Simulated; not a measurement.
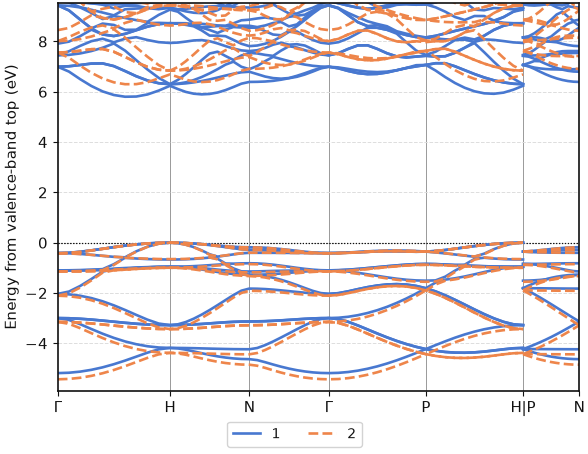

Band structures of BeH2, space group Im-3m, 18 atoms in the cell, by two methods on the same cell. Each is counted from its own valence-band top.

Question: Which curve is which? The methods: r2SCAN, PBE.

Answer: 1 is PBE; 2 is r2SCAN. PBE gives a gap of 5.80 eV along the path and r2SCAN gives a gap of 6.30 eV along the path.

Settings. PBE: DFT PBE, scalar-relativistic, plane waves, PAW, no spin polarisation, 4×4×4 k mesh, 420 eV cutoff. r2SCAN: DFT r2SCAN, scalar-relativistic, plane waves, PAW, no spin polarisation, 4×4×4 k mesh, 500 eV cutoff, Gaussian smearing of 0.02 eV.

The structure is an invented one, so it need not be a known or stable phase.

Timing: of two timed runs behind this (inputs of 18 atoms), the shorter needed 37 s of wall time and the longer 67 s, on one thread of Arm Neoverse V1. The hosts were shared, so the times are rough. The program was a development build.
